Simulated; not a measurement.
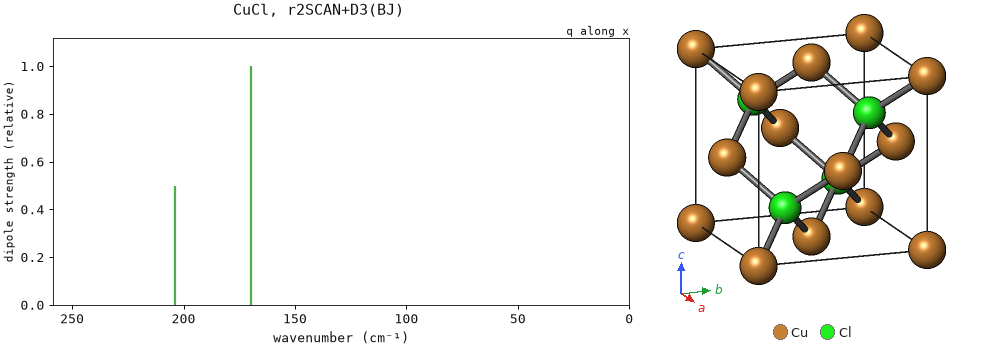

The plot gives the computed polar optical modes, transverse and longitudinal, approaching the zone centre along x for CuCl, space group F-43m (No. 216) (cell built by us, not taken from a database). The spectrum is scaled to its strongest line. The conventional cell is drawn beside the plot.

The given structure:
```
Cu Cl
1.0
     0.00000    2.65720    2.65720
     2.65720    0.00000    2.65720
     2.65720    2.65720    0.00000
Cu Cl
1 1
Direct
  0.00000 0.00000 0.00000
  0.25000 0.25000 0.25000
```

How it was computed, with an electronic-structure code: optical phonons of an insulator on the approach to the zone centre along x, y and z with the field of polar modes, imaginary frequencies are negative; plane waves with PAW datasets. Level: r2SCAN with D3(BJ), no spin polarisation.

wave cutoff 500 eV; k mesh 10×10×10; occupations fixed; pressure 0.2 GPa.

Which of the stronger lines are transverse and which longitudinal?

The transverse (TO, twofold) lines lie at 169.9 and the longitudinal (LO) ones at 204.0 cm⁻¹, the same along x, y and z by the cubic symmetry.

Keep in mind: dispersion damping borrowed.

Time and hardware: the r2SCAN+D3(BJ) phonon run behind this needed 8.5 min on one thread of Arm Neoverse N1, with a peak memory of 1.4 GiB. Launch command: `dft run input.yaml --threads 1 --pin off --max-ram 2560MiB --backend cpu --events-out ev --progress --plain --runs-dir out`. The host was shared, and the program was a development build.
